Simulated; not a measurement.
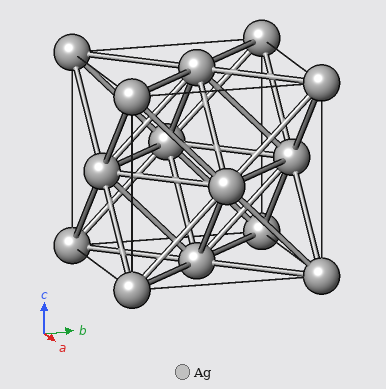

Drawn in the ball-and-stick manner and seen slightly off an axis. The lines enclose the conventional unit cell; boundary atoms appear with their images. Cell: a = 4.145 Å, b = 4.145 Å, c = 4.145 Å, α = 90.00°, β = 90.00°, γ = 90.00°.

What is this?

- The element is silver.
- The structure has Fm-3m (No. 225) symmetry and a face-centred cubic lattice.
- The structure is of the kind named face-centred cubic (Cu type).
- The cell holds four atoms.
- Each Ag atom is coordinated by twelve Ag in a cuboctahedral arrangement at about 2.9 Å.
- The bonds build a three-dimensional framework.

Starting structure: the standard structure of this element. The cell was then set to another volume. It went into a calculation with the program.

A run of the PBE single point with spin-orbit coupling behind this needed 5.1 s of wall time on 4 threads (processor not recorded). The program was a development build.
